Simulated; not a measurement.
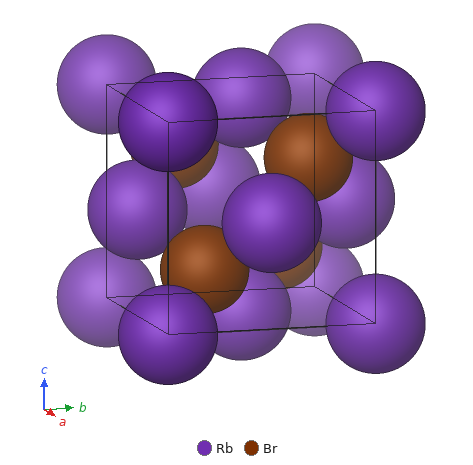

This space-filling model is shown slightly off an axis. Atoms at the boundary of the conventional unit cell (the box) are drawn once for each face, edge or corner they touch.

RbBr, zinc blende (sphalerite type), space group F-43m (No. 216), a = 7.984 Å, b = 7.984 Å, c = 7.984 Å, α = 90.00°, β = 90.00°, γ = 90.00°. It goes back to a structure type filled with these elements by a generator (whether the compound takes this form wasn't checked). The cell was then strained or its atoms displaced on purpose. The program was used for an electronic-structure calculation on it.

This one geometry was computed with an electronic-structure code (DFT, plane waves, PAW) at three levels of theory: PBE, r2SCAN and HSE06. It was relaxed with r2SCAN and then strained.

**How does the band gap change with the level of theory?**

PBE: a gap of 3.94 eV, indirect; r2SCAN: a gap of 4.55 eV, indirect; HSE06: a gap of 5.03 eV, indirect.

**Collect the results in a table.**

| level | cutoff (eV) | k-mesh of the run's cell | gap (eV) | pressure (GPa) |
| --- | --- | --- | --- | --- |
| PBE | 420 | 6×6×6 | 3.94 | -0.5 |
| r2SCAN | 500 | 6×6×6 | 4.55 | -0.6 |
| HSE06 | 420 | 4×4×4 | 5.03 | -0.6 |

Gaps are taken on the k-mesh or band path of each run.

Wall-clock times with 2 atoms in the input: PBE single point, 0.9 s; r2SCAN single point, 2.3 s; HSE06 single point, 15 s. They ran on 4 threads (processor not recorded). Each time covers all that its run computed. The program was a development build.
